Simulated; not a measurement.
```yaml
crystal:
  lattice:
    - [2.49643, 0.00000, 0.00000]
    - [-1.24821, 2.16197, 0.00000]
    - [0.00000, 0.00000, 8.21749]
  atoms:
    - { symbol: Fe, position: [0.66667, 0.33333, 0.50000] }
    - { symbol: Co, position: [0.66667, 0.33333, 0.00000] }
    - { symbol: Co, position: [0.33333, 0.66667, 0.75559] }
    - { symbol: Co, position: [0.33333, 0.66667, 0.24441] }
```

Space group P-6m2; a structure generated by program, which may or may not match a known phase; spin-polarised.

The calculation used DFT r2SCAN, scalar-relativistic, plane waves, PAW.

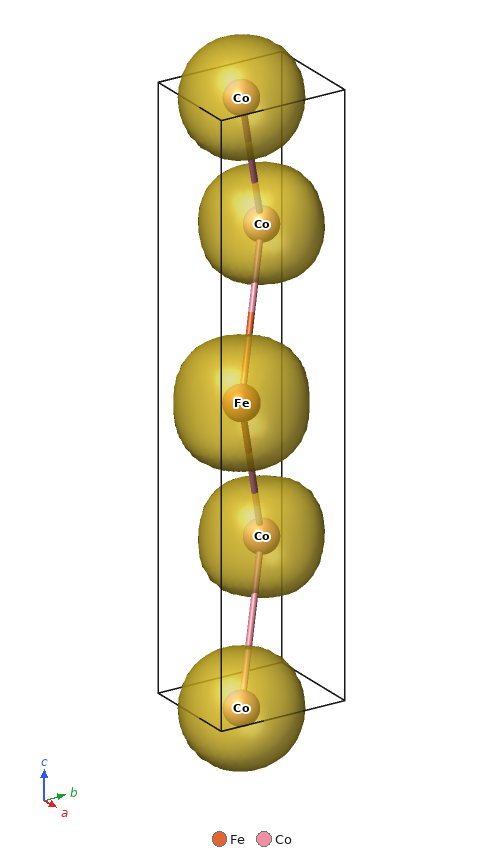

FeCo3. Isosurface of the magnetisation density (up minus down) at +0.1 e/Å³ (yellow), seen slightly off an axis. Sticks mark near contacts.

The density is the valence pseudo-density of a PAW calculation; it isn't the true density close to the nuclei.

**Where is the spin, and how is it ordered?**

The largest spin moments sit on Fe: +2.8 μB; Co: +1.9 μB (×3) in one cell of 4 atoms: parallel main moments (a ferromagnetic arrangement) in this solution. The cell of the calculation (4 atoms) carries 8.1 μB of net spin moment.

The r2SCAN single point behind this (4 atoms in its input) took 2 min on 4 threads of Intel Xeon 6975P-C (Granite Rapids), with a peak memory of 1.5 GiB. Command: `dft run input.yaml --threads 4 --pin off --max-ram 8192MiB --backend cpu --events-out ev --progress --plain --runs-dir out`. The host was shared with other jobs. The program was a development build.
